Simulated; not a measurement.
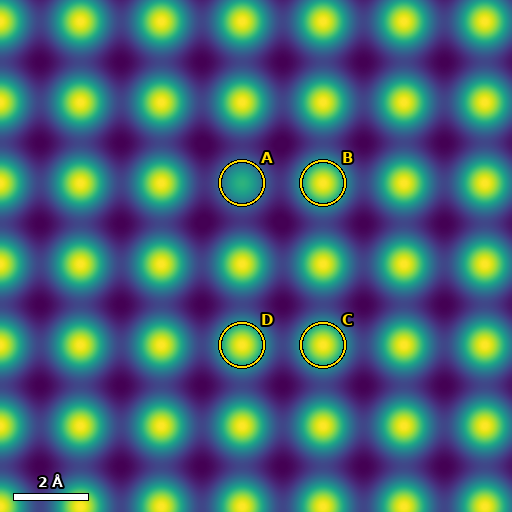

Z-contrast image of Ga (Fm-3m, No. 225) along [001]. The image is simulated as a sum over atoms of Z^1.8, blurred by a 1.30 Å probe (no channelling).

The sample is 3 repeats (13.3 Å) thick. One point defect was put into the perfect crystal, without relaxing the atoms around it. Brightness is counted from the darkest point of the image. Host structure: a calculation's starting geometry; the starting structure was generated, so it need not be a known form of this composition.

> Which ringed column holds the defect, and does it scatter more or less than its equals?

A; it scatters less. The column holds 3 atoms (Ga) through the sample, and one Ga atom is missing, so its peak drops to about 65 % of that of its equals.

Cost: the calculation behind this took 2.4 s (wall time) on 2 threads (processor not recorded). The program was a development build.
